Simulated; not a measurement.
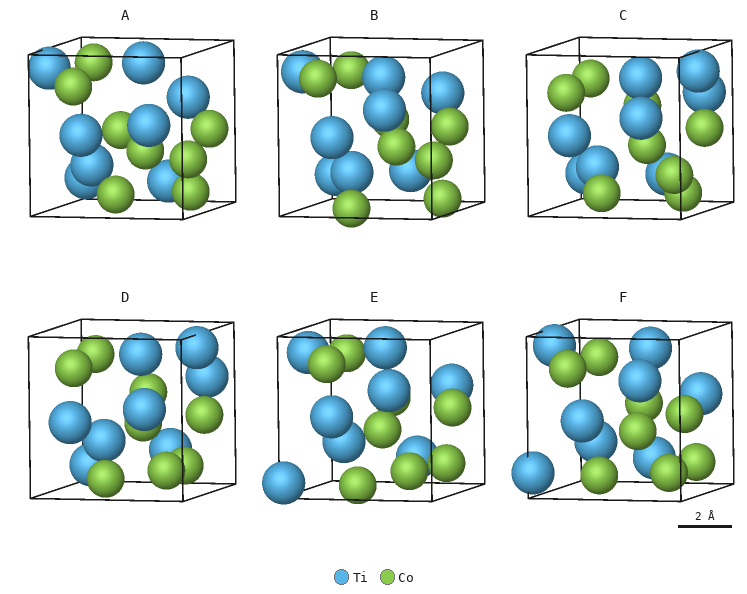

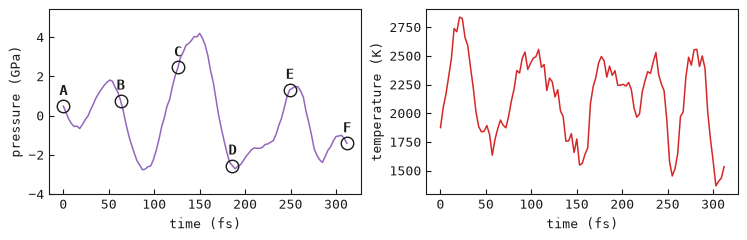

A Born-Oppenheimer molecular dynamics run of an amorphous cell of composition TiCo (16 atoms in the cell), 312 fs long. It starts from the last geometry of an earlier run, with fresh velocities. Frames (A at 0 fs, B at 63 fs, C at 126 fs, D at 186 fs, E at 249 fs, F at 312 fs) and the history of the run. The picture is a spheres-only view of the simulation cell, seen slightly off an axis. Atoms that leave the cell re-enter on the other side.

Method: DFT PBE, scalar-relativistic, plane waves, PAW. Set-up: plane-wave cutoff 420 eV; k-point mesh 1 × 1 × 1; Fermi-Dirac smearing 0.172 eV; volume 1.16 times that of the reference cell; set temperature 2000 K; time step 3 fs.

Q: What do the frames and curves show?

A: In the second half of the run the atoms are, in the root-mean-square, this far from where they began (common drift taken out): Co 0.91 Å, Ti 0.53 Å. Against the typical shortest distance between atoms in the first frame, about 2.2 Å these are large excursions, but over 312 fs one can't yet tell strong vibration from the start of diffusion. 1 of the 16 free atoms end more than three quarters of that spacing from the start. The mean temperature in the second half is 2106 K (standard deviation 353 K). The potential energy in the second half lies on average 130 meV per atom below the first frame. The mean pressure there is −0.7 GPa.

Limits of the set-up: the k-point mesh may be coarse for a cell with partly filled bands; the periodic images lie only 6.2 Å apart, so the values are limited by the cell's size.

Cost: 7.2 min on 2 threads of Arm Neoverse N1, with other jobs on the host, peak memory 0.55 GiB.
